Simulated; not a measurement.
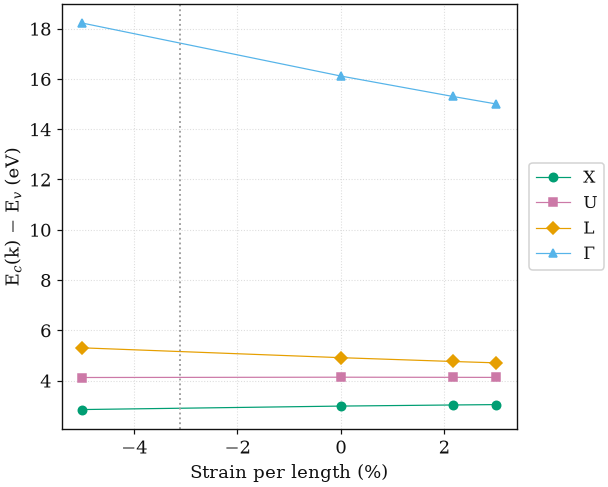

Lowest conduction level at each named k point, counted from the valence-band top at X. The names follow the standardised cell of this lattice; in reduced coordinates of the cell that was run, X is (0.5, 0, 0.5), U is (0.625, 0.25, 0.625) and L is (0.5, 0.5, 0.5). One run is left out (dotted line).

System: rocksalt LiH, space group Fm-3m (No. 225), 2 atoms in the primitive cell, relaxed with r2SCAN; unstrained, cubic a = 4.006 Å. All lengths are scaled by the strain listed; symmetry fixes the atoms. Points keep the names and reduced coordinates of the unstrained primitive cell. Level of theory: PBE, built-in PAW set, no spin polarisation, no spin-orbit coupling, 10×10×10 k mesh, 420 eV cutoff, Fermi-Dirac smearing of 0.02 eV.

| strain | X (eV) | U (eV) | L (eV) | Γ (eV) |
| --- | --- | --- | --- | --- |
| −5 % | 2.85 | 4.12 | 5.30 | 18.22 |
| 0 % | 2.98 | 4.13 | 4.91 | 16.11 |
| +2.17 % | 3.03 | 4.13 | 4.76 | 15.30 |
| +3 % | 3.04 | 4.12 | 4.70 | 15.00 |

> Fill in the row for −3.11 %.

Fits through the other points give 2.90 eV at X (a straight line), 4.12 eV at U (a straight line), 5.15 eV at L (a straight line) and 17.39 eV at Γ (a parabola). The run itself gives 2.90, 4.13, 5.15 and 17.39 eV, within 0.01 eV of the estimates.

> How fast do the levels move with strain?

Straight lines through the points have slopes of +24 at X, 0 at U, −75 at L and −401 at Γ (meV for each 1 % of strain). The points bend away from straight lines by up to 0.06 eV, so these are means over the range.

LDA, GGA and most meta-GGA functionals understate gaps.

Cost: 5 timed runs behind this (PBE single point; inputs of 2 atoms) took 0.31 to 0.33 s of wall time each (median 0.32 s), on 4 threads of Arm Neoverse V1 (where recorded). Launch command of the longest: `dft run input.yaml --threads 4 --pin off --max-ram 4608MiB --backend cpu --events-out ev --progress --plain --runs-dir out`. Some hosts were shared, so the times are rough. The program was a development build.
